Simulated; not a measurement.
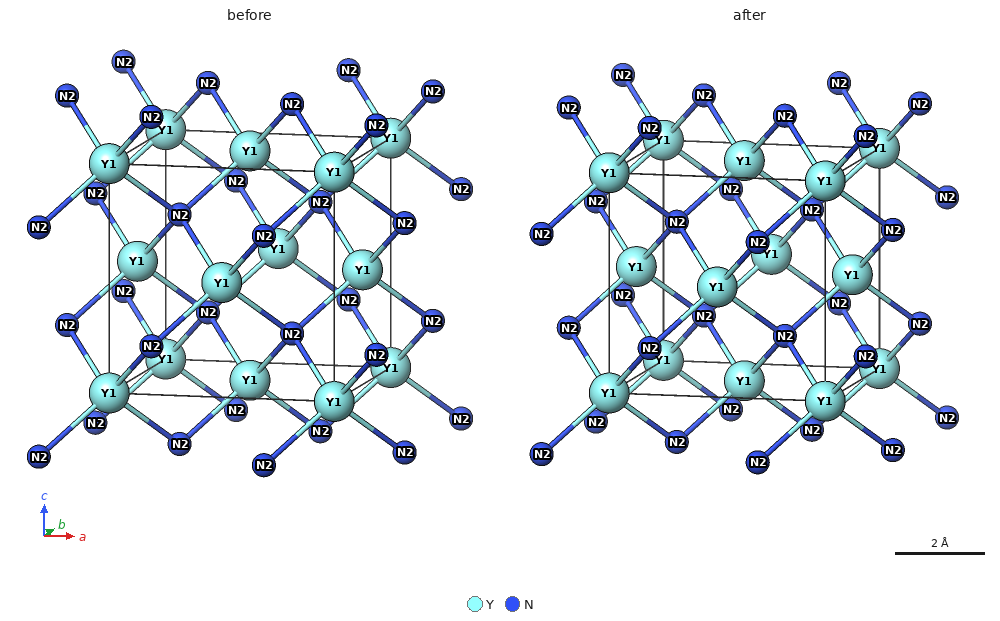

Left: solid YN (built on the zincblende type) at its r2SCAN-relaxed geometry. Right: the same structure after one change, at the same scale. Style: ball-and-stick. Shown: the conventional cell (4 times the calculation's cell), slightly off an axis. Lengths and directions refer to the drawn axes.

Method: DFT, r2SCAN, plane waves, PAW. Set-up: plane-wave cutoff 500 eV; k-point mesh 8 × 8 × 8; occupations fixed; no spin polarisation.

### What distinguishes the right structure from the left one?

All lengths are scaled by −4.0 % (volume −11.5 %). The atoms were relaxed with r2SCAN under that strain, and this is a single point on that geometry.

### How do the computed properties respond?

Some distances before and after: N–Y 2.281 → 2.190 Å. The space group stays F-43m (No. 216). The energy rises by 109 meV per atom. Pressure: 0.0 GPa before, 18.2 GPa after. All forces vanish by symmetry.

Of two timed runs behind this (r2SCAN single point; inputs of 2 atoms), the shorter took 3.6 s of wall time and the longer 3.8 s, on 2 threads (processor not recorded). The program was a development build.
